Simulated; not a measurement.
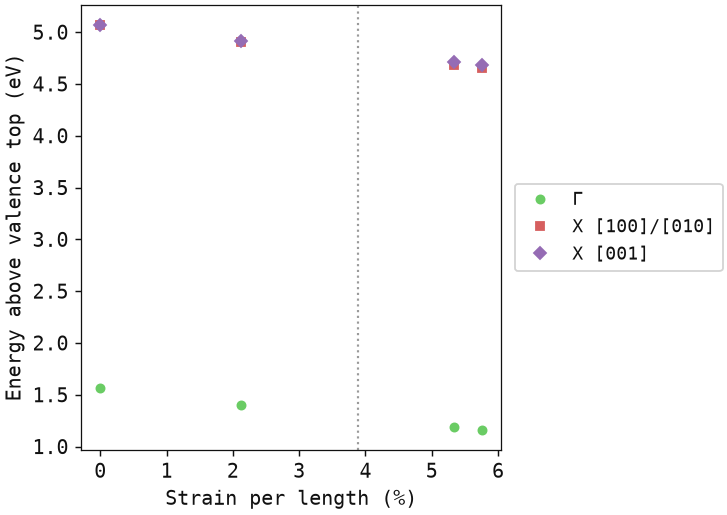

Lowest conduction level at each named k point, counted from the valence-band top at L. The names follow the standardised cell of this lattice; in reduced coordinates of the cell that was run, L is (0.5, 0.5, 0.5). One run is left out (dotted line).

System: rocksalt ZnO, space group Fm-3m, 2 atoms in the primitive cell, relaxed with r2SCAN; unstrained, cubic a = 4.268 Å. The cell is strained along z with the other two lengths held; symmetry fixes the atoms. Points keep the names and reduced coordinates of the unstrained primitive cell. Level of theory: r2SCAN, built-in PAW set, no spin polarisation, no spin-orbit coupling, 10×10×10 k mesh, 500 eV cutoff.

| strain | Γ (eV) | X [100]/[010] (eV) | X [001] (eV) |
| --- | --- | --- | --- |
| 0 % | 1.57 | 5.07 | 5.07 |
| +2.13 % | 1.40 | 4.90 | 4.92 |
| +5.34 % | 1.19 | 4.68 | 4.71 |
| +5.76 % | 1.16 | 4.65 | 4.69 |

> What does the missing run, at +3.89 %, give?

Fits through the other points give 1.29 eV at Γ, 4.78 eV at X [100]/[010] and 4.81 eV at X [001] (straight lines). The run itself gives 1.28, 4.78 and 4.80 eV, within 0.01 eV of the estimates.

> Which of these conduction levels is lowest, and does that change?

The lowest is the one at Γ, over the whole range, so among these points the gap stays indirect.

> How fast do the levels move with strain?

Straight lines through the points have slopes of −70 at Γ, −72 at X [100]/[010] and −66 at X [001] (meV for each 1 % of strain).

The strain splits the twofold valence top at L, and levels count from its highest part. The PAW data sets were made with another functional. LDA, GGA and most meta-GGA functionals understate gaps. The usual form of ZnO is wurtzite.

Time and hardware: 5 timed runs behind this (r2SCAN single point; inputs of 2 atoms) took 0.83 to 9.5 s of wall time each (median 1.5 s), on 2 to 4 threads (processor not recorded). The program was a development build.
